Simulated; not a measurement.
NiSi: single-point calculation

NiSi (Fm-3m, 2 atoms in the cell), computed with DFT, r2SCAN, PAW with the program's default frozen-core files, scalar-relativistic, no spin polarisation.

Its volume is 0.64 times that of the source entry. It belongs to a series of runs on one base structure; here: volume scaled by 0.64, PAW files, ecut 600. Figures and captions count atoms from 1; the log counts them from 0 in places.

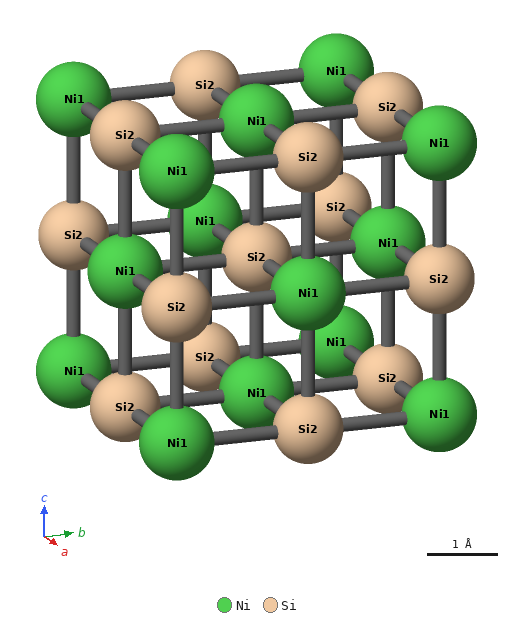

*The structure as given in the input (ball-and-stick view of the cell 4 times as large as that of the calculation, set on its symmetry axes, seen slightly off an axis; atoms are numbered from 1 in the order of the input).*

Near neighbours in the crystal (not all of them lie inside the picture): Ni has 6 Si at 2.03 Å; Si has 6 Ni at 2.03 Å.

### Input
```yaml
crystal:
  lattice:
    - [0.0, 2.0272754407, 2.0272754407]
    - [2.0272754407, 0.0, 2.0272754407]
    - [2.0272754407, 2.0272754407, 0.0]
  atoms:
    - { symbol: Ni, position: [0.0, 0.0, 0.0] }
    - { symbol: Si, position: [0.5, 0.5, 0.5] }
kpoints:
  mp_grid: { grid: [16, 16, 16] }
scf:
  occupations: { method: fermi_dirac, width: 0.05 }
hamiltonian:
  xc: r2scan
  pseudopotentials: { kind: paw }
output:
  forces: true
  stress: true
  eigenvalues: true
  write_density: true
  write_potential: true
  elf: true
  volumetric_format: npy
basis:
  ecutwfc: 600
```

Hardware: 1 thread of Arm Neoverse V1, 112 GiB of memory available, shared host.

Command:
```bash
dft run input.yaml --threads 1 --pin off --max-ram 2048MiB --backend cpu --events-out ev --progress --plain --runs-dir out
```

### Log
```
Engine: dft, aarch64-unknown-linux-gnu
Pseudopotentials: kind: paw
Pseudopotential: Ni, paw, valence charge 18, recommended cutoff 500 eV (meta_gga), Ni.paw
Pseudopotential: Si, paw, valence charge 4, recommended cutoff 500 eV (meta_gga), Si.paw
Functional definition: r2SCAN
  parameter k0 = 0.174
  parameter k1 = 0.065
  parameter a1 = 4.9479
  exchange = r2scan_x(k0 = k0, k1 = k1, a1 = a1)
  correlation = r2scan_c
Crystal: 2 atoms, lattice volume = 16.664 Å³
Basis set: ecut = 600 eV, 537 PW (Γ), exchange–correlation on 96×96×96 points (64 copies of the dense FFT grid, shifted against one another)
Bands: 15, of which v1, the nominal top of the filled ones, is band 11 counted from 1 (10 counted from 0)
Symmetry: 48 space group operations
Space group: Fm-3m (ITA 225), of the structure as read, at distance tolerance 2.6e-5 Å
k-points: 145 of 4096
Non-local potential: Ni, projectors of the file, l = 0: 3, l = 1: 2, l = 2: 3, l = 3: 1
Non-local potential: Si, projectors of the file, l = 0: 2, l = 1: 2, l = 2: 2
PAW form: soft (Blöchl's): semilocal exchange-correlation on the pseudo side does not see the compensation charge
PAW frozen core: Ni, regenerated for the run's functional (the file was generated under x = pbe(κ = 0.804, μ = 0.2195149727645171), c = pbe(β = 0.06672455060314922))
PAW frozen core: Si, regenerated for the run's functional (the file was generated under x = pbe(κ = 0.804, μ = 0.2195149727645171), c = pbe(β = 0.06672455060314922))
PAW one-centre angular grid: Ni, 590 points (default); XC on 160 Gauss nodes
PAW one-centre angular grid: Si, 302 points (default); XC on 160 Gauss nodes
Initial density: superposition of atomic densities (neutral atoms: chi_scale 0, normalization atom), corrected by the library's trained network
Initial wavefunctions: pseudopotential atomic-orbital guess
Functional: x = r2scan, c = r2scan; τ floored in thin density (d = 2e-4 eV/Å³)
SCF iter   1: F=—  HF=-6480.499221 eV  |F-HF|=—  |Δ(HF+E_count)|=         —  Δρ=1.31e-2  dr2=1.35e-2  dr2_τ=1.72e-1  ethr=1.77e-3  ⟨swp⟩=6.3  Hψ=11875  notcnv=0
preconditioner: auto → none  [metal: Δε(μ)=0.026 eV  Ē_g=12.949 eV  σ=0.050 eV  W_gap=0.13  n_scr=8 (ndim 8)  ℏωp=34.0 eV  f_vac=0.000  D(μ)=0.78/eV (n_scr^D=8)  sad-step TF]
SCF iter   2: F=—  HF=-6480.630395 eV  |F-HF|=—  |Δ(HF+E_count)|=   1.31e-1  Δρ=9.37e-3  dr2=8.65e-3  dr2_τ=1.19e-4  ethr=6.12e-5  ⟨swp⟩=2.3  Hψ=5479  notcnv=0  defer=29
SCF iter   3: F=—  HF=-6480.633253 eV  |F-HF|=—  |Δ(HF+E_count)|=   2.86e-3  Δρ=1.27e-2  dr2=1.69e-2  dr2_τ=9.75e-5  ethr=3.93e-5  ⟨swp⟩=2.1  Hψ=3722  notcnv=0  defer=29
SCF iter   4: F=—  HF=-6480.630467 eV  |F-HF|=—  |Δ(HF+E_count)|=   2.79e-3  Δρ=1.26e-3  dr2=1.64e-4  dr2_τ=1.25e-5  ethr=3.93e-5  ⟨swp⟩=2.1  Hψ=3525  notcnv=0  defer=29
SCF iter   5: F=—  HF=-6480.630672 eV  |F-HF|=—  |Δ(HF+E_count)|=   2.05e-4  Δρ=3.57e-4  dr2=1.01e-5  dr2_τ=2.91e-7  ethr=7.46e-7  ⟨swp⟩=2.0  Hψ=3426  notcnv=0  defer=29
SCF iter   6: F=—  HF=-6480.630703 eV  |F-HF|=—  |Δ(HF+E_count)|=   3.10e-5  Δρ=2.69e-4  dr2=6.91e-6  dr2_τ=4.45e-8  ethr=4.59e-8  ⟨swp⟩=2.0  Hψ=3675  notcnv=0  defer=29
SCF iter   7: F=-6480.630705 eV  HF=-6480.630705 eV  |F-HF|=8.21e-8  |Δ(HF+E_count)|=   1.50e-6  Δρ=1.94e-5  dr2=3.66e-8  dr2_τ=6.93e-10  ethr=4.55e-10  ⟨swp⟩=10.0  Hψ=18579  notcnv=0
SCF 1 converged in 7 iterations: F = -6480.630705 eV  dr2 = 3.66e-8
  greatest PAW one-centre occupation: 1.002 electrons in one spin orbital (limit 2), on the Ni atom at site 0 (counted from 0), in its partial waves of l = 1
```

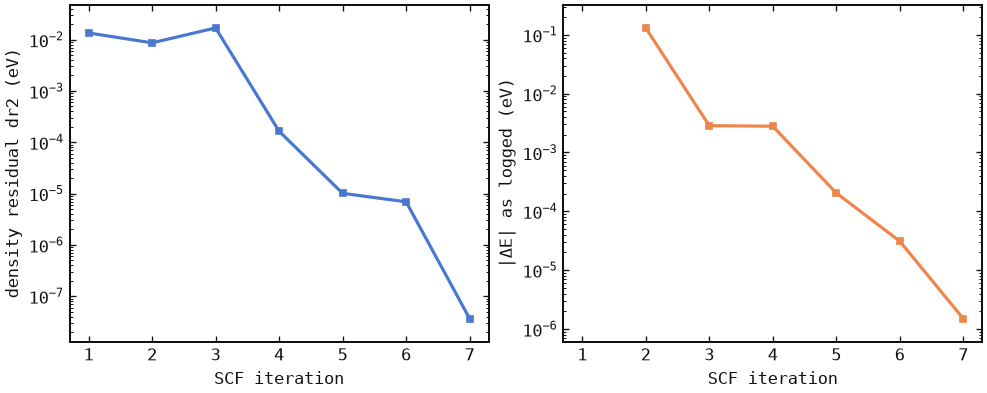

*Convergence of the self-consistent field: density residual dr2 and size of the energy change against the SCF iteration.*

The residual falls almost steadily, with no more than small rises.

```
SCF converged after 7 iterations
Free energy (F): -6480.630705 eV
Harris-Foulkes:  -6480.630705 eV  (|F-HF|=8.21e-8)
Internal energy: -6480.624217 eV  (E = F + TS)
E sigma→0 (E₀):  -6480.627461 eV
Entropy (-TS):   -0.006488 eV (-3.244 meV/atom)
Fermi energy:    23.062193 eV
--- Per-component energies (eV) ---
  E_band       = -202.452060
  E_kinetic    = 351.666309
  E_local      = -3811.751966  (includes V_loc(G=0)·N_el)
  E_nonlocal   = 672.098227
  E_hartree    = 1662.232372
  E_xc         = -140.721178
  E_vxc        = -183.474573  (∫ρ·V_xc dr)
  E_paw        = -2167.004249  (= ΣΔE_a)
  E_vpaw       = -568.036362  (= ΣTr[D̂ρ^β])
  E_aug_tail   = 0.000128  (compensation charges beyond the density's cutoff)
  E_vtau       = 12.572693  (kinetic-family band-sum trace: ∫τ·v_τ [+ j·A + Jᵃ·Aᵃ] dr)
  E_ewald      = -3046.767357
  E_core_change = -0.376502  (= ΣΔE_core)
  E_smearing   = -0.006488  (= −TS)
  E_closure    = 0.000000  (closes the sum)
  Σ components = -6480.630705   (vs F -6480.630705, Δ=0.00e0)
--- Forces (eV/Å), atoms counted from 1 ---
  atom   1  Ni    -0.00000000     0.00000000     0.00000000
  atom   2  Si     0.00000000    -0.00000000     0.00000000
  max |Σ_I F_I| component: 5.92e-31 eV/Å
--- Stress (GPa, compression-positive) ---
      177.843401       0.000000      -0.000000
       -0.000000     177.843401       0.000000
        0.000000       0.000000     177.843401
  P = ⅓ Tr σ = 177.8434 GPa (1778.434 kbar)
--- Band table (eV; the first three rows and the last of 145) ---
  k-point 0: bands = ["-85.8463", "-44.8239", "-44.8239", "-44.8239", "5.6587", "17.5790", "17.5790", "17.5790", "17.9328", "17.9328", "29.8807", "29.8807", "29.8807", "35.2833", "35.2833"]
  k-point 1: bands = ["-85.8461", "-44.8263", "-44.8244", "-44.8244", "5.7738", "17.5047", "17.6068", "17.6068", "17.9082", "17.9082", "29.2658", "29.9024", "29.9024", "34.3935", "35.3939"]
  k-point 2: bands = ["-85.8455", "-44.8332", "-44.8258", "-44.8258", "6.1169", "17.2829", "17.5971", "17.5971", "17.9343", "17.9343", "27.7733", "29.9588", "29.9588", "33.7767", "35.6443"]
  k-point 144: bands = ["-85.8425", "-44.8641", "-44.8641", "-44.8508", "13.3463", "15.0300", "15.0300", "16.8633", "19.7219", "20.8887", "20.8887", "20.9699", "23.0737", "35.5962", "35.5962"]
```

### File rho_z.tsv
```
# z_ang	rho[e/angstrom^3]
# format = dft-planar-average/11
# lattice	0.000000000	2.027275441	2.027275441
# lattice	2.027275441	0.000000000	2.027275441
# lattice	2.027275441	2.027275441	0.000000000
# sites	2
# site	28	0.000000000	0.000000000	0.000000000
# site	14	2.027275441	2.027275441	2.027275441
0.000000	3.631650e0
0.119458	3.386301e0
0.238917	2.773691e0
0.358375	2.057327e0
0.477833	1.448594e0
0.597292	1.022281e0
0.716750	7.561765e-1
0.836208	5.984633e-1
0.955667	5.064564e-1
1.075125	4.531912e-1
1.194584	4.217718e-1
1.314042	4.039045e-1
1.433500	3.979077e-1
1.552959	4.039045e-1
1.672417	4.217718e-1
1.791875	4.531912e-1
1.911334	5.064564e-1
2.030792	5.984633e-1
2.150250	7.561765e-1
2.269709	1.022281e0
2.389167	1.448594e0
2.508625	2.057327e0
2.628084	2.773691e0
2.747542	3.386301e0
```

### File v_z.tsv
```
# z_ang	v_es[eV]	v_tot[eV]
# format = dft-planar-average/11
# xc	r2scan
# density_cutoff_ev	2400
# datasets	Ni=:simpson_from_first_knot:soft:shift=0	Si=:simpson_from_first_knot:soft:shift=0
# lattice	0.000000000	2.027275441	2.027275441
# lattice	2.027275441	0.000000000	2.027275441
# lattice	2.027275441	2.027275441	0.000000000
# sites	2
# site	28	0.000000000	0.000000000	0.000000000
# site	14	2.027275441	2.027275441	2.027275441
0.000000	4.763482e0	-1.102943e1
0.119458	4.939763e0	-1.081714e1
0.238917	5.454448e0	-1.018505e1
0.358375	6.241561e0	-9.186301e0
0.477833	7.074950e0	-8.039578e0
0.597292	7.707489e0	-7.038432e0
0.716750	8.045657e0	-6.356729e0
0.836208	8.083967e0	-6.047479e0
0.955667	7.819754e0	-6.187146e0
1.075125	7.273664e0	-6.743037e0
1.194584	6.584669e0	-7.444785e0
1.314042	6.036848e0	-7.994940e0
1.433500	5.841389e0	-8.201406e0
1.552959	6.036848e0	-7.994940e0
1.672417	6.584669e0	-7.444785e0
1.791875	7.273664e0	-6.743037e0
1.911334	7.819754e0	-6.187146e0
2.030792	8.083967e0	-6.047479e0
2.150250	8.045657e0	-6.356729e0
2.269709	7.707489e0	-7.038432e0
2.389167	7.074950e0	-8.039578e0
2.508625	6.241561e0	-9.186301e0
2.628084	5.454448e0	-1.018505e1
2.747542	4.939763e0	-1.081714e1
```

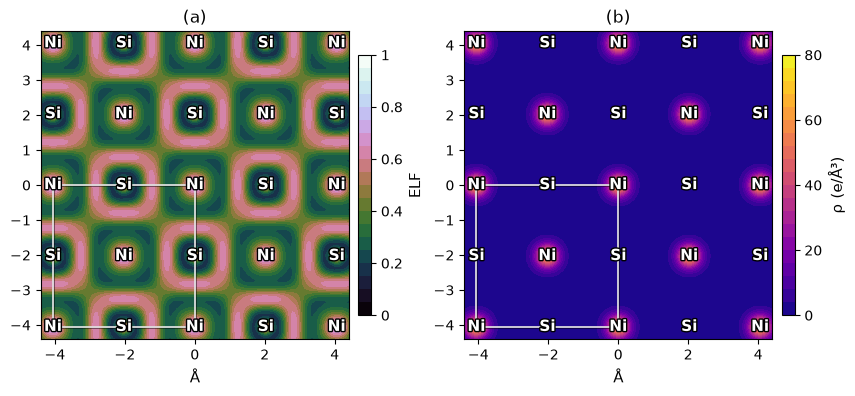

*(a) electron localisation function; (b) valence charge density (pseudo) on the (100) plane of the conventional cell.*

Si–Ni (2.03 Å): the density is about 0.73 e/Å³ at the midpoint; the ELF peaks at about 0.65 between the atoms. Away from the nuclei the density in this plane falls to 0.39 e/Å³ at its lowest. The strong features right at Ni lie inside the PAW spheres (semicore, d or f shells) and say nothing about bonding. The fields are those of the smooth PAW valence density.

### Results in brief

| quantity | value |
| --- | --- |
| outcome | converged |
| space group (tolerance 0.01 Å) | Fm-3m (225) |
| electrons treated | 22 |
| free energy | −6480.6307 eV |
| Fermi energy | 23.062 eV |
| pressure | 177.84 GPa |
| largest force (length of the vector) | under 0.001 eV/Å |
| wall time | 9.4 s |
| peak memory | 0.39 GiB |

### Notes

The run has no spin polarisation, so a magnetic state may lie lower. The cell is under a pressure of 178 GPa at this level, so it is not at its volume of zero pressure.
